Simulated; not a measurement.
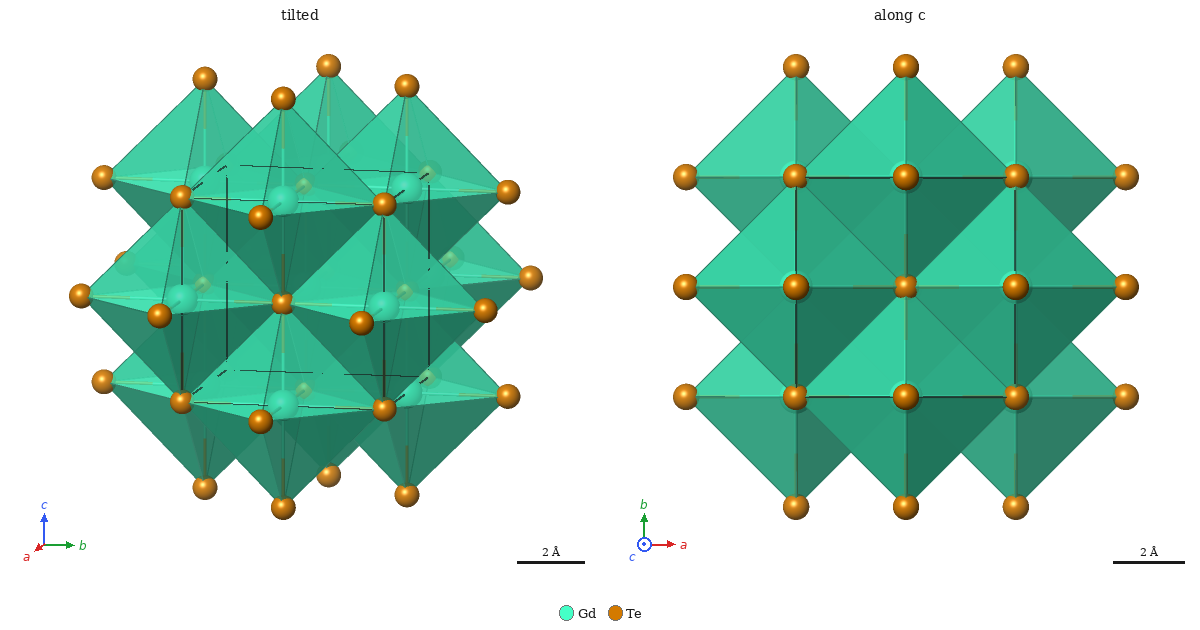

Polyhedral drawing of the structure, looking slightly off an axis and along the c axis. Thin lines show the conventional unit cell, with boundary atoms drawn in all their periodic places. A few atoms beyond the faces are included.

GdTe, rock salt (NaCl type), space group Fm-3m (No. 225), a = 6.238 Å, b = 6.238 Å, c = 6.238 Å, α = 90.00°, β = 90.00°, γ = 90.00°. Its origin is a structure type filled with these elements by a generator (whether the compound takes this form wasn't checked). Earlier steps of the study may have refined or changed the cell and positions. It went into a calculation with the program.

This one geometry was computed with an electronic-structure code (DFT, plane waves, PAW) at three levels of theory: PBE+U (U_eff = 3.00 eV on Gd f), PBE+U (U_eff = 5.00 eV on Gd f) and PBE+U (U_eff = 6.00 eV on Gd f).

**How does the band gap change with the level of theory?**

All levels give a metal.

**Collect the results in a table.**

| level | cutoff (eV) | k-mesh of the run's cell | gap (eV) | pressure (GPa) | absolute moment (μB/atom) |
| --- | --- | --- | --- | --- | --- |
| PBE+U (U_eff = 3.00 eV on Gd f) | 420 | 8×8×4 | metal | -0.1 | 3.71 |
| PBE+U (U_eff = 5.00 eV on Gd f) | 420 | 8×8×4 | metal | -0.1 | 3.75 |
| PBE+U (U_eff = 6.00 eV on Gd f) | 420 | 8×8×4 | metal | 0.0 | 3.76 |

Gaps are taken on the k-mesh, the band path or extra points of each run.

Timing: 3 timed runs behind this (inputs of 4 atoms) took 19 to 96 s of wall time each, on 2 threads of Arm Neoverse V1. Launch command: `dft run input.yaml --threads 2 --pin off --max-ram 2662MiB --backend cpu --events-out ev --progress --plain --runs-dir out`. The hosts were shared with other jobs. The program was a development build.
